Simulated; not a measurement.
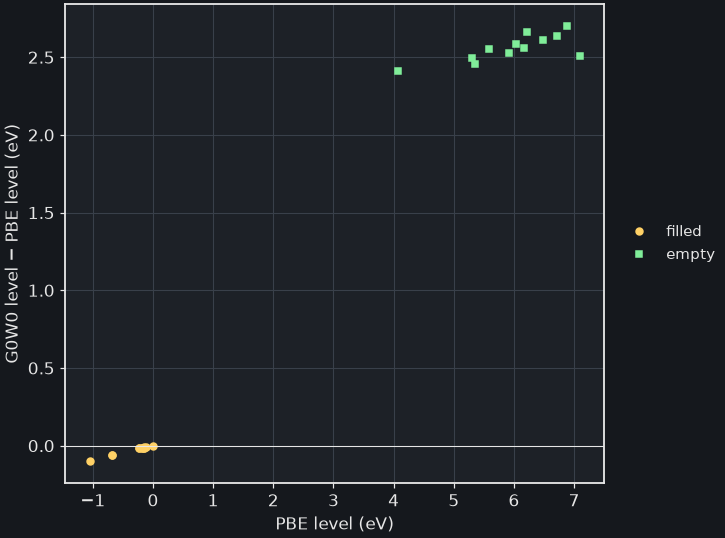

Change of each level from PBE to G0W0 against its PBE energy, both sets counted from their own valence top.

System: CsCl-type RbBr, space group Pm-3m, 2 atoms in the cell, relaxed with r2SCAN; cubic a = 4.128 Å. Starting point: PBE, built-in PAW set, no spin polarisation, no spin-orbit coupling, 4×4×4 k mesh, 420 eV cutoff, fixed occupations. Many-body step: G0W0 with empty bands 521, screening cutoff 220 eV and frequency treatment contour deformation.

Q: By how much does the gap open?

A: Over the k points that were corrected, the smallest gap goes from 4.08 eV in PBE (M to Γ) to 6.49 eV in G0W0 (M to Γ), a change of +2.41 eV (+59 %).

Q: What are the quasiparticle weights at the band edges?

A: The quasiparticle weight (renormalisation factor) lies between 0.80 and 0.85 for the top filled and first empty levels.

Q: Is the correction a rigid shift of the empty levels?

A: Counted from the valence top, the lowest empty level moves by +2.41 eV at Γ, +2.49 eV at M and +2.70 eV at X; over the 6 points that were corrected the shifts run from +2.41 to +2.70 eV: a spread of 0.29 eV on a mean of 2.53 eV, so one scissor shift describes this level only roughly.

```csv
k point,PBE direct gap (eV),G0W0 direct gap (eV)
Γ,4.23,6.66
M,5.31,7.80
X,7.11,9.82
```

Spin-orbit coupling is left out, which matters for Br. The usual form of RbBr is rocksalt. Bands, cutoffs and mesh are finite, so these values aren't at the basis limit.

Time and hardware: the run behind this (2 atoms in its input) needed 5.4 min of wall time on 2 threads (processor not recorded). The command was `dft run input.yaml --threads 2 --pin off --max-ram 2211MiB --backend cpu --events-out ev --progress --plain --runs-dir out`. The program was a development build.
